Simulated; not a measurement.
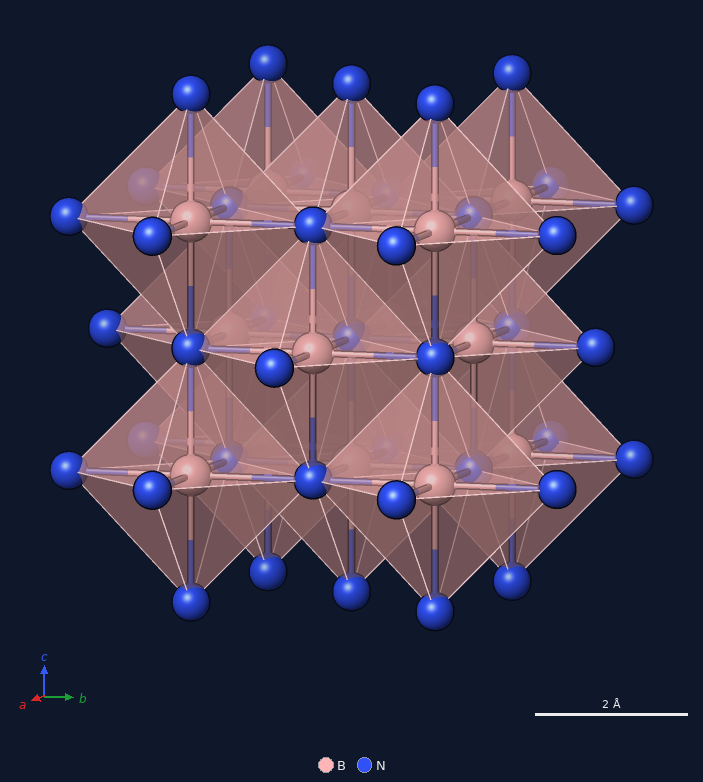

**Figure 1.** The input geometry (polyhedral view of the cell 4 times as large as that of the calculation, set on its symmetry axes, seen slightly off an axis; polyhedra are completed across the faces of the cell).

## Run report: BN, band-structure calculation

- system: BN (Fm-3m, 2 atoms in the cell)
- method: DFT, PBE, plane waves, PAW, no spin polarisation

The structure was built on a prototype by a generator. The geometry comes from this level: r2SCAN (a point of a series of strains). It belongs to a series of runs on one base structure; here: hydrostatic strain -3.0%.

### Log
```
scf.n_extra_bands = 4 over 4 filled bands (N_el = 8.0): the run solves 8 bands
Engine: dft, aarch64-unknown-linux-gnu
Pseudopotentials: kind: paw
Pseudopotential: B, paw, valence charge 3, recommended cutoff 420 eV (normal), B.paw
Pseudopotential: N, paw, valence charge 5, recommended cutoff 420 eV (normal), N.paw
Functional definition: PBE
  parameter kappa = 0.804
  parameter beta = 0.06672455060314922
  exchange = pbe_x(kappa = kappa, mu = beta*pi^2/3)
  correlation = pbe_c(beta = beta)
Crystal: 2 atoms, lattice volume = 9.728 Å³
Basis set: ecut = 420 eV, 181 PW (Γ), exchange–correlation on 36×36×36 points (8 copies of the dense FFT grid, shifted against one another)
Bands: 8, of which v1, the nominal top of the filled ones, is band 4 counted from 1 (3 counted from 0)
Symmetry: 48 space group operations
Space group: Fm-3m (ITA 225), of the structure as read, at distance tolerance 2.1e-5 Å
k-points: 72 of 1728
Non-local potential: B, projectors of the file, l = 0: 2, l = 1: 2, l = 2: 1
Non-local potential: N, projectors of the file, l = 0: 2, l = 1: 2, l = 2: 1
PAW form: soft (Blöchl's): semilocal exchange-correlation on the pseudo side does not see the compensation charge
PAW one-centre angular grid: B, 110 points (default); XC on 64 Gauss nodes
PAW one-centre angular grid: N, 110 points (default); XC on 64 Gauss nodes
Initial density: superposition of atomic densities (neutral atoms: chi_scale 0, normalization atom), corrected by the library's trained network
Initial wavefunctions: pseudopotential atomic-orbital guess
Functional: x = pbe(κ = 0.804, μ = 0.2195149727645171), c = pbe(β = 0.06672455060314922)
SCF iter   1: F=—  HF=-538.640330 eV  |F-HF|=—  |Δ(HF+E_count)|=         —  Δρ=1.72e-2  dr2=2.22e-2  ethr=1.77e-3  ⟨swp⟩=4.8  Hψ=3730  notcnv=0
preconditioner: auto → none  [insulator: Δε(μ)=2.055 eV  Ē_g=20.060 eV  σ=0.020 eV  W_gap=1.00  n_scr=0 (ndim 8)  ℏωp=33.7 eV  f_vac=0.000  D(μ)=0.00/eV (n_scr^D=0)  ε∞_Penn≈3.8]
SCF iter   2: F=—  HF=-538.635497 eV  |F-HF|=—  |Δ(HF+E_count)|=   4.83e-3  Δρ=4.57e-3  dr2=1.19e-3  ethr=2.77e-4  ⟨swp⟩=2.2  Hψ=1481  notcnv=0
SCF iter   3: F=—  HF=-538.635308 eV  |F-HF|=—  |Δ(HF+E_count)|=   1.88e-4  Δρ=1.46e-3  dr2=5.67e-5  ethr=1.49e-5  ⟨swp⟩=2.6  Hψ=1085  notcnv=0
SCF iter   4: F=—  HF=-538.635493 eV  |F-HF|=—  |Δ(HF+E_count)|=   1.85e-4  Δρ=9.96e-5  dr2=3.34e-7  ethr=7.09e-7  ⟨swp⟩=2.1  Hψ=868  notcnv=0
iter 5 did not close the SCF: its close was put off for the readings that it lacked (scf_convergence_deferred on its scf_iter line)
SCF iter   5: F=-538.635494 eV  HF=-538.635494 eV  |F-HF|=4.39e-9  |Δ(HF+E_count)|=   6.04e-7  Δρ=8.81e-6  dr2=1.61e-9  ethr=4.18e-9  ⟨swp⟩=2.2  Hψ=848  notcnv=0
SCF iter   6: F=-538.635494 eV  HF=-538.635494 eV  |F-HF|=2.10e-11  |Δ(HF+E_count)|=   4.74e-9  Δρ=5.48e-7  dr2=9.27e-12  ethr=2.01e-11  ⟨swp⟩=1.4  Hψ=1728  notcnv=0
SCF 1 converged in 6 iterations: F = -538.635494 eV  dr2 = 9.27e-12
  greatest PAW one-centre occupation: 0.794 electrons in one spin orbital (limit 2), on the N atom at site 1 (counted from 0), in its partial waves of l = 0
```

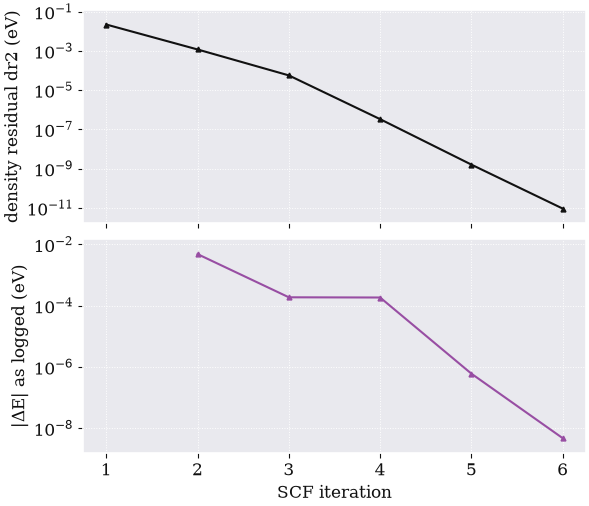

**Figure 2.** Convergence of the self-consistent field: density residual dr2 and size of the energy change against the SCF iteration. The residual falls at every step.

```
NSCF: frozen V_eff on 7 k-points
SCF converged after 6 iterations
Free energy (F): -538.635494 eV
Harris-Foulkes:  -538.635494 eV  (|F-HF|=2.10e-11)
Internal energy: -538.635494 eV  (E = F + TS)
E sigma→0 (E₀):  -538.635494 eV
Fermi energy:    17.338445 eV
--- Per-component energies (eV) ---
  E_band       = 56.397921
  E_kinetic    = 189.379104
  E_local      = -116.671959  (includes V_loc(G=0)·N_el)
  E_nonlocal   = 56.447545
  E_hartree    = 33.732849
  E_xc         = -94.532076
  E_vxc        = -117.853688  (∫ρ·V_xc dr)
  E_paw        = -206.322992  (= ΣΔE_a)
  E_vpaw       = -22.368891  (= ΣTr[D̂ρ^β])
  E_aug_tail   = 0.000106  (compensation charges beyond the density's cutoff)
  E_ewald      = -400.668070
  E_smearing   = -0.000000  (= −TS)
  E_closure    = -0.000000  (closes the sum)
  Σ components = -538.635494   (vs F -538.635494, Δ=0.00e0)
--- Forces (eV/Å), atoms counted from 1 ---
  atom   1  B     -0.00000000    -0.00000000    -0.00000000
  atom   2  N      0.00000000    -0.00000000    -0.00000000
  max |Σ_I F_I| component: 9.50e-30 eV/Å
--- Stress (GPa, compression-positive) ---
       45.988792      -0.000000       0.000000
        0.000000      45.988792       0.000000
       -0.000000      -0.000000      45.988792
  P = ⅓ Tr σ = 45.9888 GPa (459.888 kbar)
--- Band table (eV; the first three rows and the last of 72) ---
  k-point 0: bands = ["-7.4714", "15.3770", "15.3770", "15.3770", "27.5044", "29.3248", "29.3248", "29.3248"]
  k-point 1: bands = ["-7.2633", "14.5043", "15.3563", "15.3563", "27.5836", "28.5717", "28.5717", "29.2840"]
  k-point 2: bands = ["-6.6433", "12.3036", "15.3210", "15.3210", "26.8646", "26.8646", "27.0312", "29.8060"]
  k-point 71: bands = ["1.6043", "5.9240", "5.9240", "8.9571", "24.3680", "24.8556", "31.8187", "31.8187"]
```

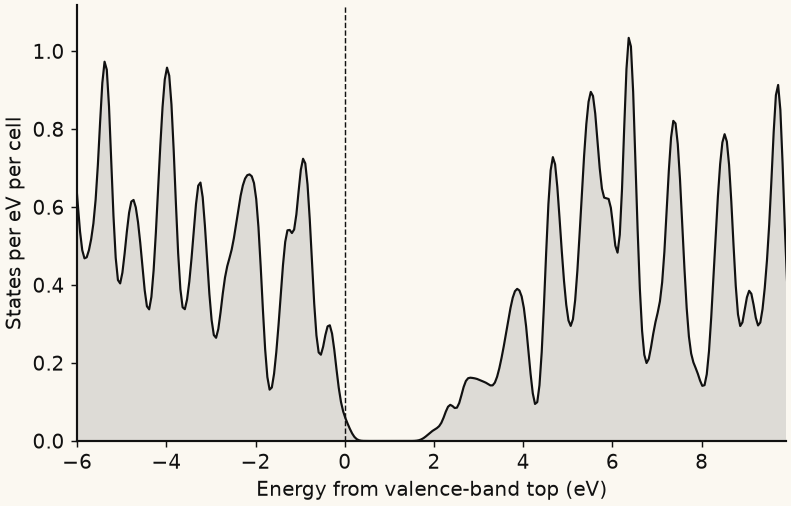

**Figure 3.** Density of states (the curve is built from the levels of the k mesh with Gaussians 0.3 eV wide, which also blur the band edges), with energies from the valence-band top. There is a gap of 1.90 eV on the k-point mesh. Small ripples come from the finite k-point mesh.

This output came from the following input.

### Input
```yaml
crystal:
  lattice:
    - [0.0, 1.6943240699, 1.6943240699]
    - [1.6943240699, 0.0, 1.6943240699]
    - [1.6943240699, 1.6943240699, 0.0]
  atoms:
    - { symbol: B, position: [0.0, 0.0, 0.0] }
    - { symbol: "N", position: [0.5, 0.5, 0.5] }
kpoints:
  mp_grid: { grid: [12, 12, 12] }
  band_path:
    path:
      - [0.0, 0.0, 0.0]
      - [0.5, 0.0, 0.5]
      - [0.625, 0.25, 0.625]
      - [0.375, 0.375, 0.75]
      - [0.5, 0.5, 0.5]
      - [0.5, 0.25, 0.75]
      - [0.0, 0.1666666667, -0.1666666667]
    npoints: 1
hamiltonian:
  xc: pbe
scf:
  occupations: { method: fermi_dirac, width: 0.02 }
  n_extra_bands: 4
output:
  forces: true
  stress: true
  eigenvalues: true
```

### Summary

| quantity | value |
| --- | --- |
| outcome | converged |
| space group (tolerance 0.01 Å) | Fm-3m (225) |
| electrons treated | 8 |
| free energy | −538.6355 eV |
| Fermi energy | 17.338 eV |
| gap on the k-point mesh | 1.90 eV |
| pressure | 45.99 GPa |
| largest force (length of the vector) | under 0.001 eV/Å |
| hardware | 4 threads of an Arm (aarch64) CPU, shared host |
| peak memory | 0.24 GiB |

### Notes

The cell is under a pressure of 46 GPa at this level, so it is not at its volume of zero pressure.

The PBE single point behind this (2 atoms in its input) took 0.39 s on 4 threads (processor not recorded). The program was a development build.
